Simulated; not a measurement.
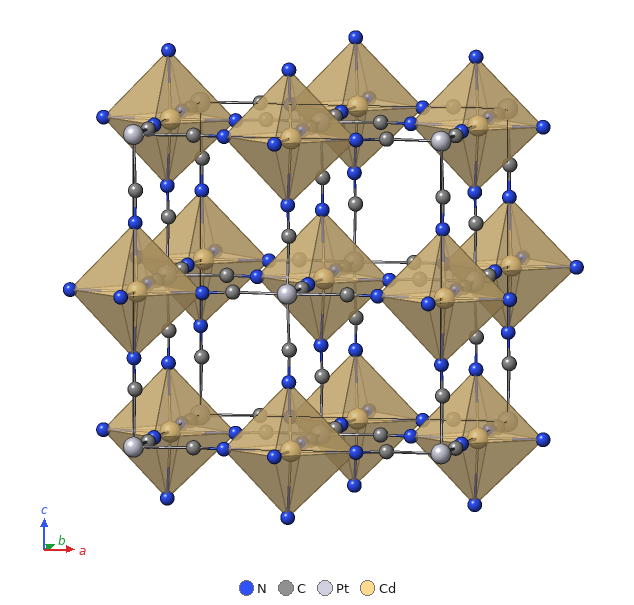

The figure gives a polyhedral picture of the atoms, viewed slightly off an axis. One drawn cell (a repeat of the simulation cell) is framed, with atoms on its boundary repeated. A few atoms beyond the faces are included.

Cell constants: a = 11.121 Å, b = 11.106 Å, c = 11.109 Å, α = 89.94°, β = 89.94°, γ = 89.93°.

Bonds shown: C–N up to 1.71 Å, C–Pt up to 2.58 Å, Cd–N up to 2.79 Å (cut-off distances).

The composition is CdPtC6N6.

Q: What are the neighbours of C?

A: Each C has one N and one Pt in a nearly linear arrangement (about 1.1 to 1.2 Å to N, 2.0 to 2.2 Å to Pt).

Q: Describe the environment of the N atoms.

A: One C and one Cd in a nearly linear arrangement (about 1.1 to 1.2 Å to C, 2.3 to 2.4 Å to Cd).

Q: In how many dimensions do the bonds extend?

A: The bonds build a three-dimensional framework.

Q: What shapes are drawn, and how do they link up?

A: The polyhedra are CdN6 octahedra; they share no atoms with one another.

The picture shows a known structure type with the cell strained and the atoms shaken on purpose; the geometry isn't optimised. It went into a calculation with the program.

At this level of theory the cell isn't at rest (force components up to 10.1 eV/Å), so its distances can differ from those at equilibrium, the more so the softer the solid.

The run behind this (14 atoms in its input) took 38 s of wall time on 2 threads (processor not recorded). Command: `dft run input.yaml --threads 2 --pin off --max-ram 2560MiB --backend cpu --events-out ev --progress --plain --runs-dir out`. The program was a development build.
